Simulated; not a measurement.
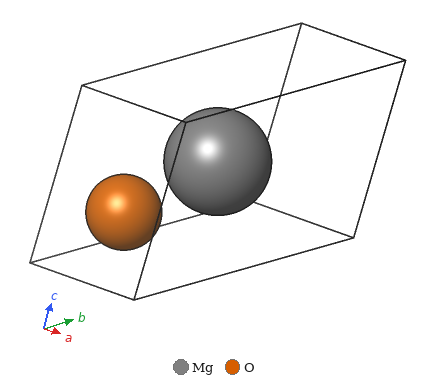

We look at a spheres-only model of the crystal slightly off an axis. One simulation cell is framed, with atoms on its boundary repeated.

The run was set up as follows:
```yaml
crystal:
  lattice:
    - [0.0, 2.3061620622, 2.3061620622]
    - [2.3061620622, 0.0, 2.3061620622]
    - [2.3061620622, 2.3061620622, 0.0]
  atoms:
    - { symbol: Mg, position: [0.5, 0.5, 0.5] }
    - { symbol: O, position: [0.25, 0.25, 0.25] }
basis:
  ecutwfc: 420
kpoints:
  mp_grid: { grid: [8, 8, 8] }
  band_path:
    path:
      - [[0.0, 0.0, 0.0], [-0.5, -0.5, 0.0], [-0.375, -0.375, 0.25]]
      - [[-0.375, 0.0, 0.375], [0.0, 0.0, 0.0], [0.0, 0.0, 0.5], [-0.5, -0.25, 0.25], [-0.5, -0.5, 0.0]]
    npoints: 14
hamiltonian:
  xc: pbesol
scf:
  occupations: { method: gaussian, width: 0.02 }
  n_extra_bands: 6
output:
  forces: true
  stress: true
  eigenvalues: true
  populations: true
  dos: { projected: true, de: 0.02, nscf_kmesh: { grid: [12, 12, 12] } }
  bader: true
  write_density: true
  write_potential: true
  elf: true
  volumetric_format: npy
```
Run as:
```sh
dft run input.yaml --threads 1 --pin off --max-ram 2560MiB --backend cpu --events-out ev --progress --plain --runs-dir out
```

The calculation used an electronic-structure code, DFT PBEsol, scalar-relativistic, plane waves, PAW, with plane waves up to 420 eV, an 8×8×8 grid in reciprocal space, Gaussian smearing of 0.02 eV, no spin polarisation.

### What charge does Bader's analysis assign to each element?

Mg +1.69 e; O -1.69 e.

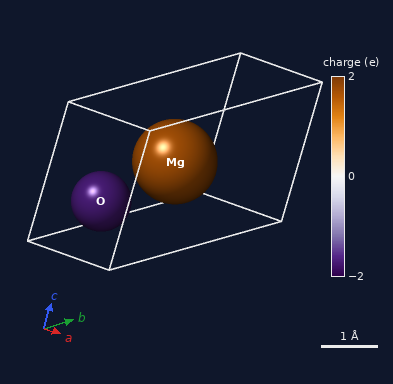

The atoms coloured by those charges.

The starting point was a structure type filled with these elements by a generator (whether the compound takes this form wasn't checked). Earlier steps of the study may have refined or changed the cell and positions. It was run through an electronic-structure code as a DFT input.

Time and hardware: the PBEsol single point behind this (2 atoms in its input) took 13 s of wall time on one thread of Intel Xeon Platinum 8375C (Ice Lake), with a peak memory of 0.32 GiB. The host was shared with other jobs. The program was a development build.
